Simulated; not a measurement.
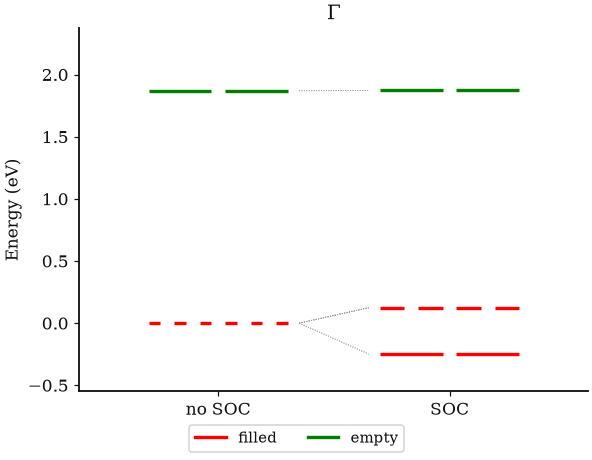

Levels at Γ, each bar one state with spin counted. Zero is the valence top without spin-orbit coupling, and the two sets are aligned on the mean of the six top valence states at Γ.

System: zincblende ZnSe, space group F-43m (No. 216), 2 atoms in the primitive cell, relaxed with r2SCAN; cubic a = 5.665 Å. Run without spin-orbit coupling: r2SCAN, built-in PAW set, 8×8×8 k mesh, 500 eV cutoff, fixed occupations. Run with it: r2SCAN, built-in PAW set, 8×8×8 k mesh, 500 eV cutoff, Fermi-Dirac smearing of 0.02 eV. Neither carries moments.

### How does spin-orbit coupling split the valence top at Γ?

The threefold valence top at Γ (six states with spin) splits into a fourfold level on top and a twofold one 0.37 eV below it, the split-off level.

### What happens to the direct gaps?

The vertical gap goes from 1.87 to 1.75 eV at Γ. A third of the splitting is 0.12 eV, which accounts for the change at Γ: the fourfold level rises by about that much.

### And the smallest gap over all k points computed?

It narrows from 1.87 eV (valence top at Γ, conduction bottom at Γ) to 1.75 eV.

The PAW data sets were made with another functional. LDA, GGA and most meta-GGA functionals understate gaps.

Run times: of two timed runs behind this (inputs of 2 atoms), the shorter needed 3.5 s of wall time and the longer 28 s, on 2 threads of AMD EPYC 7R13 (Zen 3), where recorded, plus one NVIDIA H100 GPU for one of the runs. Among them: r2SCAN single point, 3.5 s on 2 threads. Some hosts were shared with other jobs. The program was a development build.
